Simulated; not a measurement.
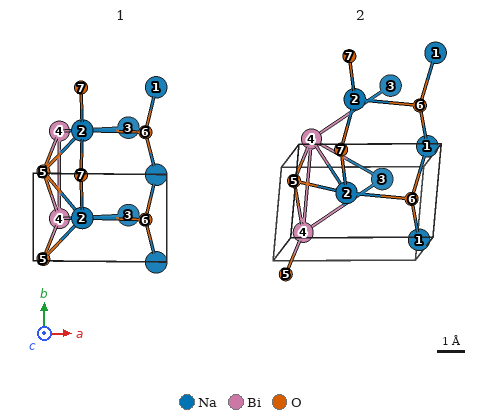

Two geometries of crystalline Na3BiO3 (built on the Zn3PBr3-6 type type), drawn at one scale. One is the start of a relaxation, the other its converged end. The picture is a ball-and-stick view of the cell of the calculation, repeated 1 × 2 × 1 with one cell outlined, seen along the c axis.

Theory: DFT, PBEsol, plane waves, PAW. Settings: plane-wave cutoff 420 eV; k-point mesh 4 × 6 × 4; occupations fermi dirac; smearing width 0.05 eV; no spin polarisation; cell and atoms relaxed; force threshold 0.01 eV/Å; at most 120 steps.

**Which of the two is the end point?**

Structure 2 is the relaxed one. Case: shaken. The largest move relative to the cell is that of Na3, 1.16 Å roughly along [0 3 −1]. Largest moves by element: Na 1.16 Å, O 0.85 Å, Bi 0.71 Å. The volume changes by +8.3 %, with a 5.864 → 5.828 Å (−0.6 %), b 3.304 → 3.571 Å (+8.1 %), c 6.363 → 6.018 Å (−5.4 %), α 90.3° → 74.2°, β 120.6° → 106.2°, γ 90.3° → 87.9°. Near-neighbour distances that change, for instance: Na3–O6 4.017 → 2.354 Å, Na2–O5 2.505 → 4.145 Å, Na3–O7 2.536 → 4.166 Å, Na3–O5 2.506 → 4.000 Å. Bond angles that change, for instance: Na2–O5–Na3 90.5° → 168.5°, Bi4–Na3–Bi4 171.0° → 110.3°, O5–Na3–O7 98.8° → 153.6°. The space group stays P1 (No. 1). Over 37 accepted moves (45 points after the start) the energy falls by 127 meV per atom. Largest force component: 2.3 eV/Å at the start, 0.0059 eV/Å at the end. Pressure: 2.30 GPa at the start and 0.00 GPa at the end. The line search rejected the trial steps at points 8, 16, 28 of the run, counted from 0. The SCF was repeated 5 times at an unchanged geometry on a basis and grid sized afresh for the cell, which shifted the energy by 8.2 meV per atom at most. Cost: 4.4 min on 4 threads of Arm Neoverse V1 (shared host), peak memory 0.54 GiB.
